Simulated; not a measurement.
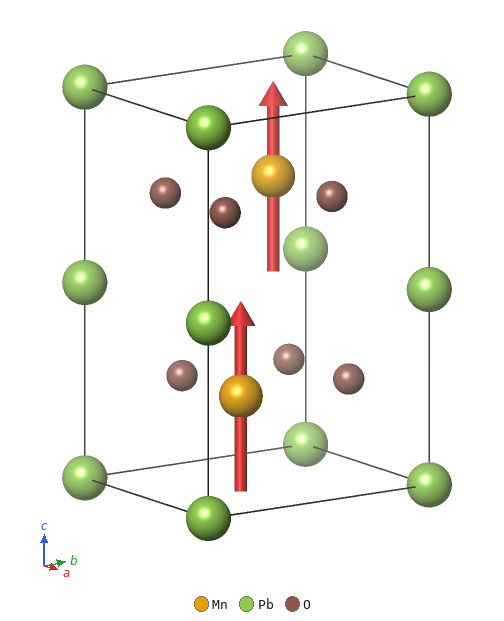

We look at a spheres-only model of the crystal slightly off an axis. The simulation cell is outlined; an atom on or near a face, edge or corner is repeated at each equivalent position. Arrows are the site magnetic moments above 0.25 μB (those induced on non-metal atoms are left out); longer means larger, and red and blue are up and down (without spin-orbit coupling the axis itself is arbitrary).

This is the state reached for MnPbO3. Calculation details: DFT PBE, scalar-relativistic, plane waves, PAW; a cutoff energy of 420 eV, a 12×12×6 mesh of k-points, Gaussian smearing of 0.1 eV, collinear spins.

Q: What do the arrows say about the order?

A: Ferromagnetic (within this cell). Site moments: 2 Mn +4.5 μB. The net spin moment of the whole cell is 10.1 μB, including what lies between the atoms and on sites without an arrow.

Starting structure: a textbook structure type filled with these elements (whether it is the usual form wasn't checked). The geometry was optimised with DFT PBE, scalar-relativistic, plane waves, PAW.

The PBE cell relaxation behind this (10 atoms in its input) took 8.1 min of wall time on one thread of virtual AMD Turin (Zen 5), with a peak memory of 1.2 GiB. Launch command: `dft run input.yaml --threads 1 --pin off --max-ram 2560MiB --backend cpu --events-out ev --progress --plain --runs-dir out`. The host was shared, and the program was a development build.
